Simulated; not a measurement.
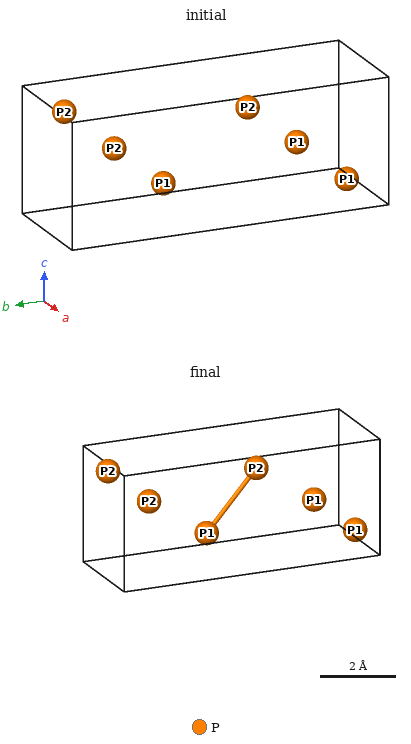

The structure of solid P (built on the Ga_63 type) (coarse preliminary run) before (top) and after (bottom) a relaxation, at one scale.

The picture is a ball-and-stick view of the conventional cell (2 times the calculation's cell), seen from a free direction. Lengths and directions refer to the drawn axes.

Case: Ga type (Cmcm, No. 63).

Method: DFT PBE, scalar-relativistic, plane waves, PAW. Settings: plane-wave cutoff 420 eV; k-point mesh 6 × 6 × 6; occupations gaussian; smearing width 0.1 eV; no spin polarisation; cell and atoms relaxed; force threshold 0.04 eV/Å; at most 70 steps.

Question: What changed between the two?

Answer: Over 8 accepted moves (9 points after the start) the energy falls by 3.140 eV per cell of the calculation. Largest force component: 0.51 eV/Å at the start, 0.036 eV/Å at the end. The pressure goes from −15.98 to 0.11 GPa. At 1 point the geometry stayed and the basis and grid were re-selected for the new cell (energy shift of 0.8 meV per cell of the calculation at most each time). The largest moves relative to the cell, 0.27 Å, are those of P1 and P2. P1 goes along −b. Cell: a 3.334 → 2.741 Å (−17.8 %), b 9.348 → 7.547 Å (−19.3 %), c 3.645 → 3.311 Å (−9.2 %). Volume −39.7 %. Near-neighbour distances that change, for instance: P1–P2 3.083 → 2.210 Å, P1–P1 3.334 → 2.741 Å. New near contacts form: P1–P2 (3.08 → 2.21 Å). The space group stays Cmcm (No. 63). The run took of the order of 25 core-seconds on a shared host.
